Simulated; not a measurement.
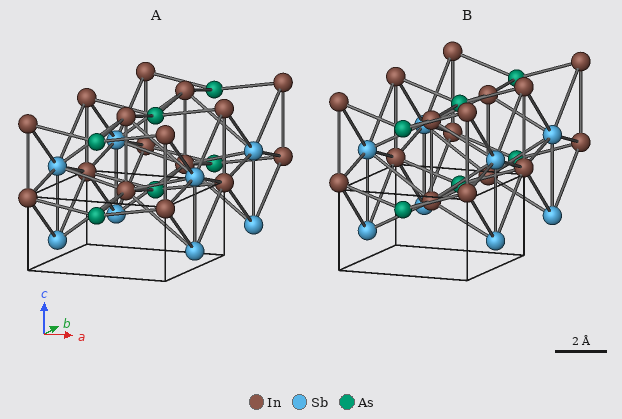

Two geometries of crystalline In₂SbAs (a generated structure, set up in Pmm2), drawn at one scale. One is the start of a relaxation, the other its converged end. A ball-and-stick model of the cell of the calculation, repeated 1 × 2 × 2 with one cell outlined, seen slightly off an axis.

All numbers below come from DFT PBE, scalar-relativistic, plane waves, PAW. Set-up: plane-wave cutoff 420 eV; k-point mesh 8 × 8 × 16; occupations gaussian; smearing width 0.1 eV; no spin polarisation; cell and atoms relaxed; force threshold 0.01 eV/Å; at most 80 steps.

### Which of the two is the end point?

Structure B is the relaxed one. An In atom moves most relative to the cell: 0.69 Å along −c. Largest moves by element: In 0.69 Å, Sb 0.34 Å, As 0.01 Å. The drawn cell changes as follows: a 5.905 → 5.508 Å (−6.7 %), b 5.983 → 5.780 Å (−3.4 %), c 2.981 → 3.259 Å (+9.3 %); the volume changes by −1.5 %. Among the contacts that change: In–Sb 3.693 → 3.091 Å, In–In 2.981 → 3.259 Å, Sb–Sb 2.981 → 3.259 Å, In–Sb 3.050 → 3.321 Å. Bond angles that change, for instance: Sb–In–Sb 151.0° → 112.1°, In–Sb–In 151.0° → 112.1°, In–In–Sb 104.5° → 124.0°. The space group stays Pmm2 (No. 25). The energy falls by 35.1 meV per atom in 16 accepted moves (19 points after the start). The largest force component goes from 0.044 to 0.0008 eV/Å. Pressure: 0.20 GPa at the start and 0.01 GPa at the end. The line search rejected the trial steps at points 7, 13 of the run, counted from 0. At 1 point the geometry stayed and the basis and grid were re-selected for the new cell (energy shift of less than 0.05 meV per atom at most each time). Cost: 52 min on 1 thread of Intel(R) Xeon(R) Processor @ 2.50GHz (Skylake/Cascade Lake) (shared host), peak memory 1 GiB.
